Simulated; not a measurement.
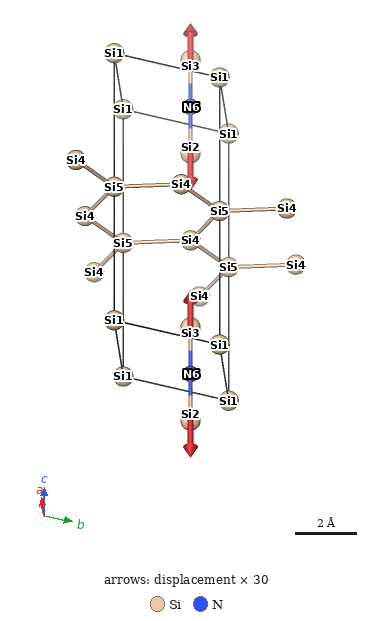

This is a relaxation of a crystal of Si$_{5}$N (a generated structure, set up in P-6m2). The starting structure is drawn; red arrows show the displacements (the part carried along by the change of the cell is left out), 30 times their true length.

Style: ball-and-stick. Shown: the cell of the calculation, from a free direction.

All numbers below come from DFT PBE, scalar-relativistic, plane waves, PAW. Settings: plane-wave cutoff 420 eV; k-point mesh 12 × 12 × 4; occupations gaussian; smearing width 0.1 eV; no spin polarisation; cell and atoms relaxed; force threshold 0.01 eV/Å; at most 80 steps.

**What did the optimiser do to the structure, and how much energy did it gain?**

The largest moves relative to the cell, 0.047 Å, are those of Si2 and Si3. Si2 goes along −c. N stays in place. The drawn cell changes as follows: a = b 3.884 → 3.865 Å (−0.5 %), c 10.138 → 9.970 Å (−1.7 %); the volume changes by −2.6 %. Some distances before and after: Si2–N6 1.769 → 1.787 Å, Si4–Si5 2.243 → 2.231 Å. The space group stays P-6m2 (No. 187). The energy falls by 1.1 meV per atom in 6 accepted moves (7 points after the start). Largest force component: 0.21 eV/Å at the start, 0.0015 eV/Å at the end. The pressure goes from −0.04 to −0.03 GPa. The SCF was repeated once at an unchanged geometry on a basis and grid sized afresh for the cell, which shifted the energy by 0.2 meV per atom at most. The run took 2.5 min on 1 thread of Intel(R) Xeon(R) Processor @ 2.70GHz, on a shared host, peak memory 0.45 GiB.

Limits of the set-up: without a dispersion correction the spacing of layers or molecules that only dispersion holds together is unreliable.
